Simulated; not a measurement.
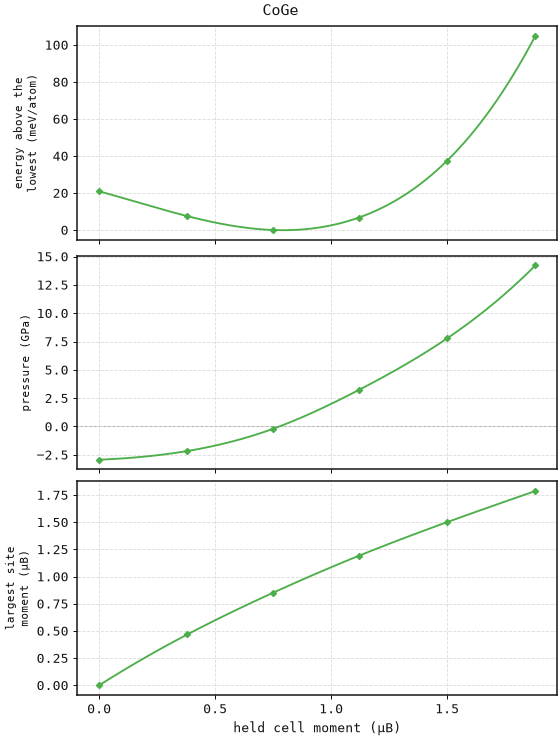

Plotted: energy above the lowest, pressure and largest site moment against held cell moment for CoGe, space group R-3m (No. 166) (cell built by us, not taken from a database).

Starting cell:
```yaml
crystal:
  lattice:
    - [1.48633, 1.48633, 3.45964]
    - [1.48633, 3.45964, 1.48633]
    - [3.45964, 1.48633, 1.48633]
  atoms:
    - { symbol: Co, position: [0.00000, 0.00000, 0.00000] }
    - { symbol: Ge, position: [0.50000, 0.50000, 0.50000] }
```

Computed with an electronic-structure code: fixed-spin-moment curve at fixed atoms: the total collinear moment of the cell is held, energies count from the lowest point of the curve, pressure is positive in compression; plane-wave DFT of a periodic cell. Level: r2SCAN, collinear spin.

cell charge 0 e; exact exchange fraction 0; potentials PAW default; wave cutoff 500 eV; k mesh 18x18x18; occupation rule Gaussian; occupation width 0.1 eV.

At which held cell moment is the energy above the lowest least?

The lowest computed point is at held cell moment 0.75 μB (0 meV/atom).

How does the pressure vary with held cell moment?

It rises from −2.9 GPa at held cell moment 0.00 μB to 14.2 GPa at 1.88 μB, and changes sign near 0.77 μB.

Read off the course of the largest site moment.

It rises from 0.000 μB at held cell moment 0.00 μB to 1.787 μB at 1.88 μB.

Keep in mind: one run started without moments; not tested for a lower state.

Timing: 6 timed runs behind this (r2SCAN single point; inputs of 2 atoms) needed 57 s to 2.2 min of wall time each (median 2.1 min), on one thread of Arm Neoverse V2. Launch command: `dft run input.yaml --threads 1 --pin off --max-ram 2560MiB --backend cpu --events-out ev --progress --plain --runs-dir out`. The hosts were shared with other jobs. The program was a development build.
